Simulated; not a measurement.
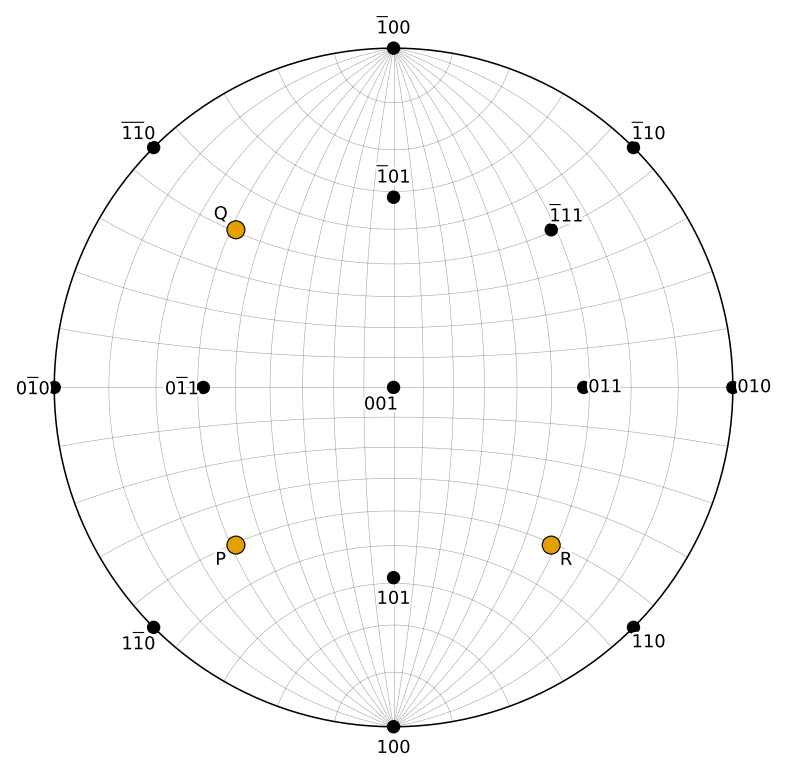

For NaCl, coordinates from a relaxation with the program, DFT PBE, scalar-relativistic, plane waves, PAW; the starting structure was generated, so it need not be a known form of this composition: stereographic projection of plane normals (upper hemisphere) centred on (0 0 1). The drawing is computed from the coordinates (standard cell, symmetry found to 0.002 Å).

a = 3.853 Å, b = 3.853 Å, c = 6.300 Å, α = 90.00°, β = 90.00°, γ = 90.00°.

### Index the poles marked P, Q, R.

P is (1 −1 1), 66.6° from the centre; Q is (−1 −1 1), 66.6° from the centre; R is (1 1 1), 66.6° from the centre.

### What is the angle between the normals of (0 1 1) and (0 1 0), and what are their d_hkl = 1/|g|?

31.4°; d = 3.287 Å and 3.853 Å.

The PBE cell relaxation behind this (2 atoms in its input) needed 11 s of wall time on one thread of Intel Xeon Platinum 8488C (Sapphire Rapids), with a peak memory of 0.48 GiB. The host was shared, and the program was a development build.
